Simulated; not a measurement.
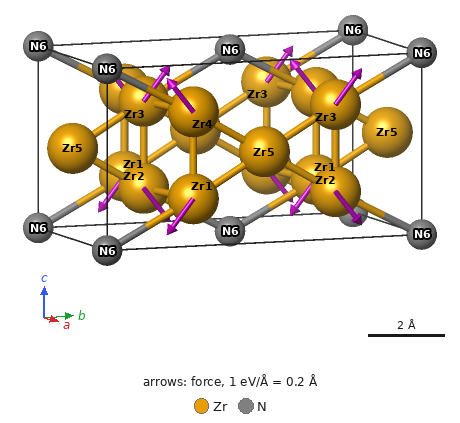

Starting geometry of a crystal of Zr$_{5}$N (a generated structure, set up in Cmmm) (coarse preliminary run) with the computed forces as purple arrows. A ball-and-stick model of the conventional cell (2 times the calculation's cell), seen slightly off an axis. Lengths and directions refer to the drawn axes.

These are results of DFT PBE, scalar-relativistic, plane waves, PAW, not measurements. (plane-wave cutoff 420 eV; k-point mesh 4 × 4 × 4; occupations gaussian; smearing width 0.1 eV; no spin polarisation; cell and atoms relaxed; force threshold 0.04 eV/Å; at most 70 steps)

What follows when this structure is relaxed?

Answer. It isn't relaxed: the largest force vector, on Zr atoms, is 6.06 eV/Å. The final displacements follow the starting forces only in part (cosine between the two patterns 0.78). The largest moves relative to the cell, 1.62 Å, are those of Zr1, Zr2, Zr3 and Zr4. Zr1 goes along [0 −3 −1]. N stays in place. The volume changes by +27.0 %, with a 4.976 → 3.382 Å (−32.0 %), b 8.956 → 11.167 Å (+24.7 %), c 4.853 → 7.274 Å (+49.9 %). Near-neighbour distances that change, for instance: Zr1–Zr5 2.333 → 4.612 Å, Zr1–Zr2 4.910 → 2.951 Å, Zr1–Zr4 2.324 → 4.192 Å, Zr1–Zr3 3.432 → 5.231 Å. New near contacts form: Zr1–Zr2 (4.91 → 2.95 Å), Zr3–Zr4 (4.91 → 2.95 Å). Near contacts open: Zr1–Zr4 (2.32 → 4.19 Å), Zr1–Zr5 (2.33 → 4.61 Å), Zr2–Zr3 (2.32 → 4.19 Å), Zr2–Zr5 (2.33 → 4.61 Å). Among the angles between lasting bonds that change: Zr2–Zr1–Zr2 160.3° → 65.4°, Zr2–Zr1–N6 81.3° → 125.6°, Zr1–N6–Zr2 125.5° → 87.5°. The space group stays Cmmm (No. 65). The energy falls by 2763 meV per atom in 21 accepted moves (25 points after the start). Largest force component: 4.7 eV/Å at the start, 0.019 eV/Å at the end. The pressure goes from 40.04 to 0.01 GPa. The line search rejected the trial step at point 23 of the run, counted from 0. At 3 points the geometry stayed and the basis and grid were re-selected for the new cell (energy shift of 26.5 meV per atom at most each time). Cost: 2.2 min on 1 thread of Intel(R) Xeon(R) Platinum 8375C CPU @ 2.90GHz (Ice Lake), on a shared host, peak memory 0.49 GiB.
